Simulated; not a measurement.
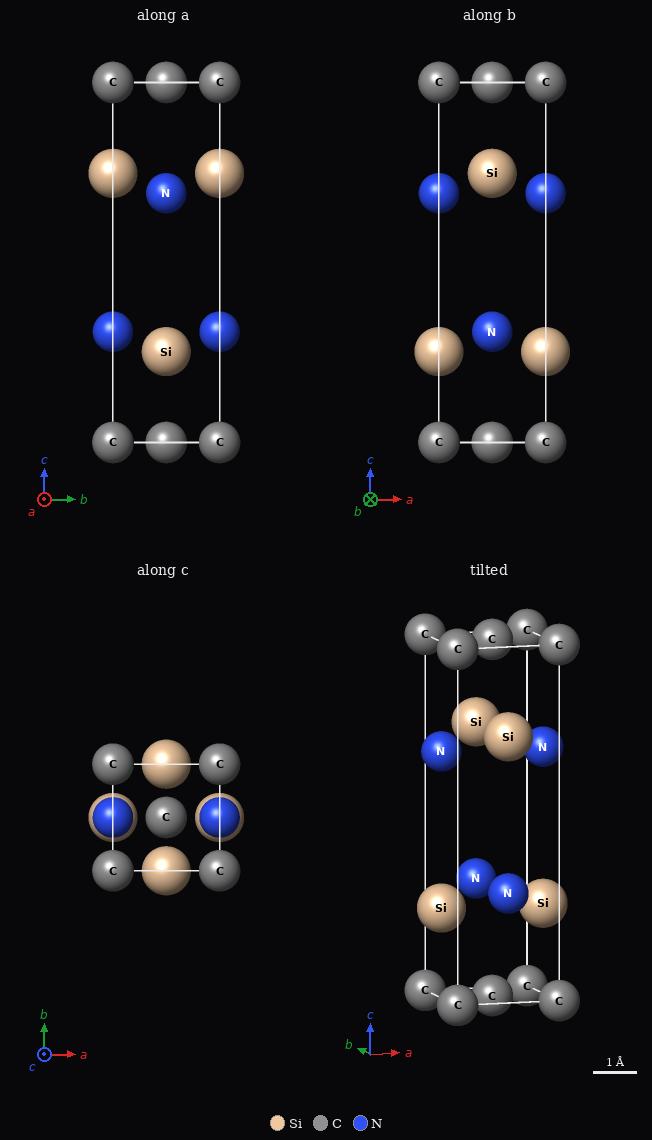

The figure gives a spheres-only picture of the atoms, viewed along the a axis, along the b axis, along the c axis and slightly off an axis. The box is the conventional unit cell; atoms on or close to its faces, edges and corners are drawn wherever they repeat.

Lattice parameters: a = 2.5149 Å, b = 2.5149 Å, c = 8.4905 Å, α = 90.000°, β = 90.000°, γ = 90.000°.

Express the structure as a CIF with its space group and independent sites, with free fractional coordinates to two decimals.

Answer.
```cif
data_structure
_symmetry_space_group_name_H-M 'P 4/n m m :1'
_symmetry_Int_Tables_number 129
_cell_length_a 2.5149
_cell_length_b 2.5149
_cell_length_c 8.4905
_cell_angle_alpha 90.000
_cell_angle_beta 90.000
_cell_angle_gamma 90.000
_cell_volume 53.70
loop_
_atom_site_label
_atom_site_type_symbol
_atom_site_symmetry_multiplicity
_atom_site_Wyckoff_symbol
_atom_site_fract_x
_atom_site_fract_y
_atom_site_fract_z
_atom_site_occupancy
Si1 Si 2 c 0.50 0.00 0.75 1
C1 C 2 a 0.00 0.00 0.00 1
N1 N 2 c 0.50 0.00 0.31 1
```

The cell started as a structure type filled with these elements by a generator (whether the compound takes this form wasn't checked). The geometry was optimised with DFT PBE, scalar-relativistic, plane waves, PAW.

Run time: the PBE cell relaxation behind this (6 atoms in its input) took 2 min of wall time on one thread of Arm Neoverse V2, with a peak memory of 0.41 GiB. The command was `dft run input.yaml --threads 1 --pin off --max-ram 2560MiB --backend cpu --events-out ev --progress --plain --runs-dir out`. The host was shared, and the program was a development build.
